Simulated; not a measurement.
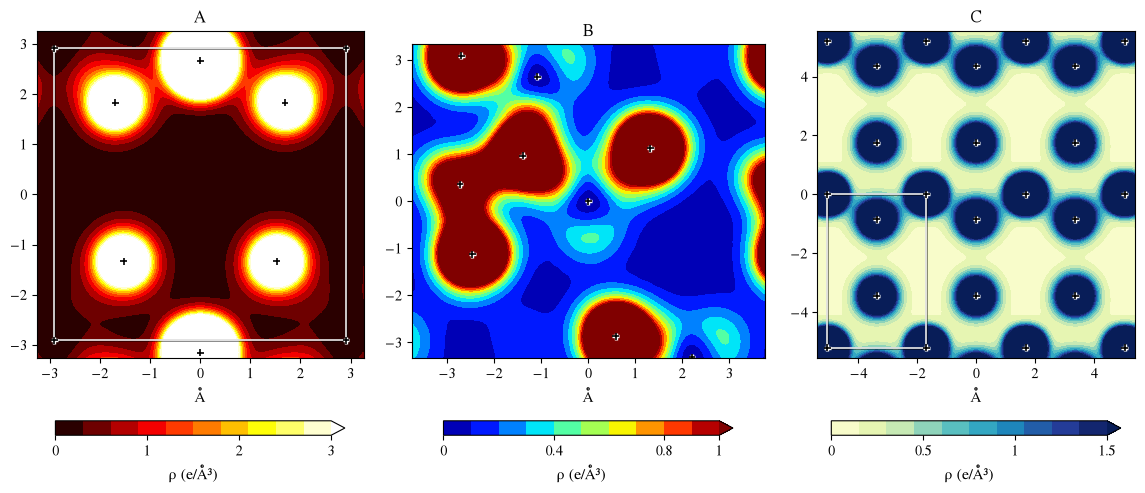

The valence charge density (pseudo) of 3 systems, each on a plane through atoms (crosses mark nuclei in the plane).

Level of theory: DFT, PBE0, plane waves, PAW.

System 1: SiC2N4, the (010) plane of the conventional cell. Space group Pm; a cell that goes back to a database of computed crystals (as listed there, or changed since), not necessarily the ambient phase; started from the beta-nitride host prototype, which need not be the ambient phase; not relaxed (largest force 0.4 eV/Å); computed pressure about −4 GPa in this cell.

```
CELL_PARAMETERS angstrom
6.80248 0.00000 -0.06687
0.00000 -2.58199 0.00000
-3.34326 0.00000 -5.93154
ATOMIC_POSITIONS crystal
Si 0.77174 0.50000 0.16349
C 0.56883 0.00000 0.75982
C 0.19523 0.00000 0.41786
Si 0.82701 0.50000 0.60645
C 0.40023 0.50000 0.22389
C 0.24015 0.00000 0.83158
N 0.64614 0.50000 0.32557
N 0.33061 0.00000 0.67320
N 0.05735 0.50000 0.35250
N 0.69988 0.00000 0.99509
N 0.31769 0.00000 0.28636
N 0.62539 0.50000 0.68177
N 0.00086 0.00000 0.70754
N 0.31889 0.50000 0.97488
```

System 2: HfSi3O8, the (100) plane of the conventional cell. Space group Pmm2; a cell that goes back to a database of computed crystals (as listed there, or changed since), not necessarily the ambient phase; started from the tetragonal host prototype, which need not be the ambient phase.

```yaml
crystal:
  lattice:
    - [3.44435, 0.00000, 0.00000]
    - [0.00000, 5.81499, 0.00000]
    - [0.00000, 0.00000, 5.82232]
  atoms:
    - { symbol: Si, position: [0.50000, 0.00000, 0.57264] }
    - { symbol: Si, position: [0.00000, 0.75220, 0.94312] }
    - { symbol: O, position: [0.50000, 0.79092, 0.38614] }
    - { symbol: O, position: [0.00000, 0.00000, 0.08337] }
    - { symbol: O, position: [0.00000, 0.00000, 0.66181] }
    - { symbol: O, position: [0.50000, 0.76266, 0.84413] }
    - { symbol: Hf, position: [0.50000, 0.50000, 0.53043] }
    - { symbol: Si, position: [0.00000, 0.24780, 0.94312] }
    - { symbol: O, position: [0.50000, 0.20908, 0.38614] }
    - { symbol: O, position: [0.00000, 0.50000, 0.10407] }
    - { symbol: O, position: [0.00000, 0.50000, 0.70090] }
    - { symbol: O, position: [0.50000, 0.23734, 0.84413] }
```

System 3: TiO2, the (100) plane of the conventional cell. Space group P4₂/nmc; a cell that goes back to a database of computed crystals (as listed there, or changed since), not necessarily the ambient phase; started from the tetragonal host prototype, which need not be the ambient phase; computed pressure about −3 GPa in this cell; computed without spin polarisation.

```xyz
6
Lattice="3.3672 0.0000 0.0000 0.0000 3.3672 0.0000 0.0000 0.0000 5.2052" Properties=species:S:1:pos:R:3 pbc="T T T"
Ti    1.6836    1.6836    2.6026
Ti    0.0000    0.0000    0.0000
O     0.0000    1.6836    3.4492
O     1.6836    0.0000    4.3586
O     1.6836    0.0000    1.7560
O     0.0000    1.6836    0.8466
```

**Match each panel to its system.**

Panel A is system 2, HfSi3O8: the plane holds Si, O and Hf. Si–O (1.63 Å): ρ is about 1.3 e/Å³ halfway. Panel B is system 1, SiC2N4: the plane holds Si, C and N. C–N (1.47 Å): the density is about 1.9 e/Å³ at the midpoint. Panel C is system 3, TiO2: the plane holds Ti and O. Ti–O (1.88 Å): the density is about 0.88 e/Å³ at the midpoint.

Time and hardware: 3 timed runs behind this (PBE0 single point; inputs of 6 to 14 atoms) took 22 s to 2.9 min of wall time each, on one NVIDIA H100 GPU, with 2 threads of AMD EPYC 7R13 (Zen 3). The machines were shared, so the times are rough. The program was a development build.
